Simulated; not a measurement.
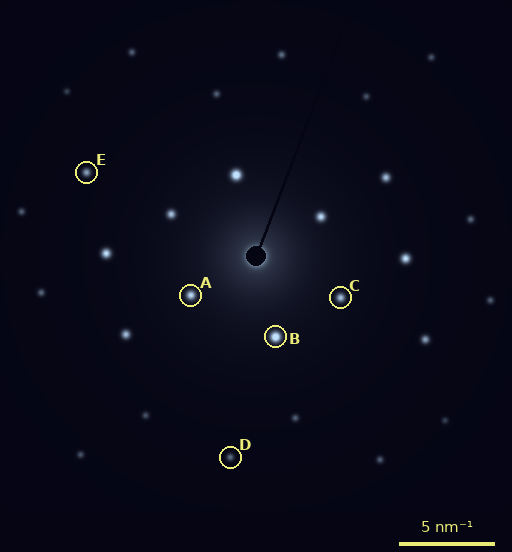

The pattern is a kinematic simulation for 100 kV electrons (no multiple scattering; isotropic B = 0.5 Å²). The zone axis points towards the electron source and the pattern is seen from the source side.

Crystal: Ge, space group P6_3/mmc (No. 194), a = 2.99 Å, c = 9.55 Å (hexagonal axes). Structure: the input geometry of an electronic-structure calculation (not necessarily at equilibrium); the starting structure was generated, so it need not be a known form of this composition.

Spot A is indexed 0 -1 1 and spot B 1 -1 -2.

> What are the indices of the remaining marked spots?

C = −A + B = 1 0 -3 (d = 2.008 Å). D = A + 2B = 2 -3 -3 (d = 0.935 Å). E = 2A − 2B = -2 0 6 (d = 1.004 Å).

> Give [uvw].

The cross product of A and B is parallel to [311]; every spot obeys hu + kv + lw = 0.

> What are the spacings of A and B and the angle between them?

d(A) = 2.498 Å, d(B) = 2.275 Å, and the angle is 72.6°.

The calculation behind this (4 atoms in its input) needed 5.7 s of wall time on 2 threads (processor not recorded). The program was a development build.
